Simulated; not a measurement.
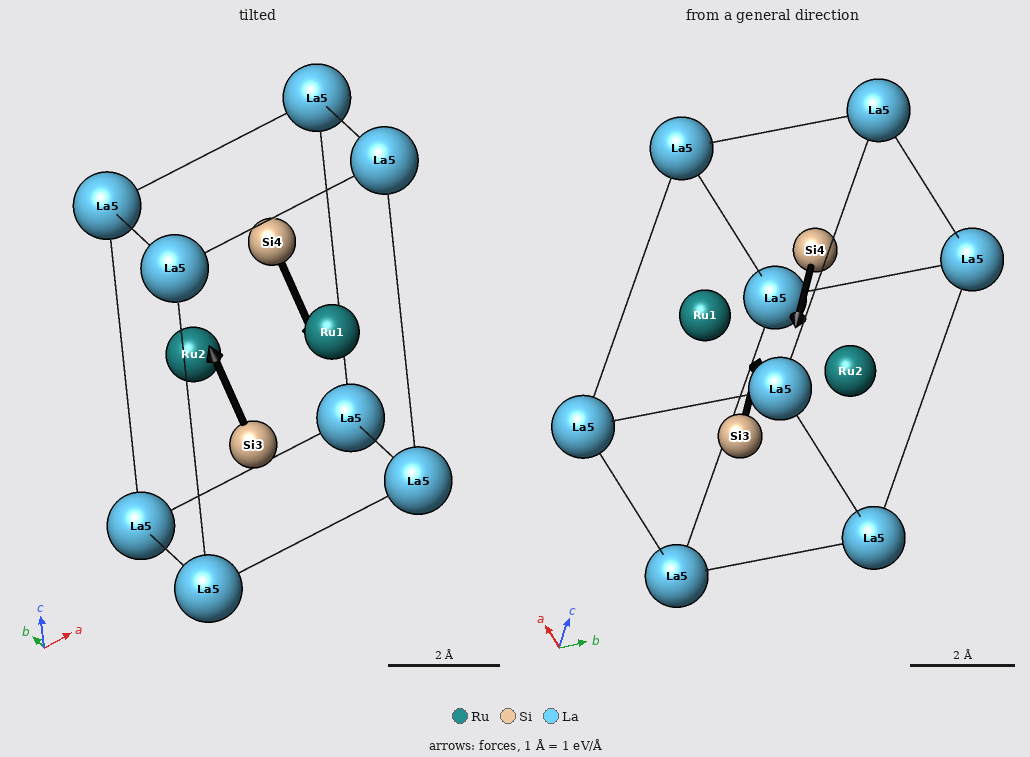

View slightly off an axis and from a general direction, drawn as a spheres-only model. The simulation cell is outlined; an atom on or near a face, edge or corner is repeated at each equivalent position. The arrows are the computed forces on the atoms.

System: LaSi$_{2}$Ru$_{2}$. Calculation details: DFT, PAW plane waves, PBE; plane waves up to 420 eV, a 9×9×9 k-point grid, Fermi-Dirac smearing of 0.1 eV, no spin polarisation.

> Is the structure at a minimum of the energy?

No. The atoms still feel forces of up to about 1.7 eV/Å, far above a usual threshold of 0.01 to 0.03 eV/Å.

> Which atom is pushed hardest?

Si3 and Si4, about 1.7 eV/Å.

The structure is a generated cell, made by putting these elements into a known structure type (the compound may or may not exist in this form); no relaxation was done. A calculation with the program used it as input.

Time and hardware: the run behind this (5 atoms in its input) took 86 s of wall time on one thread (processor not recorded). The program was a development build.
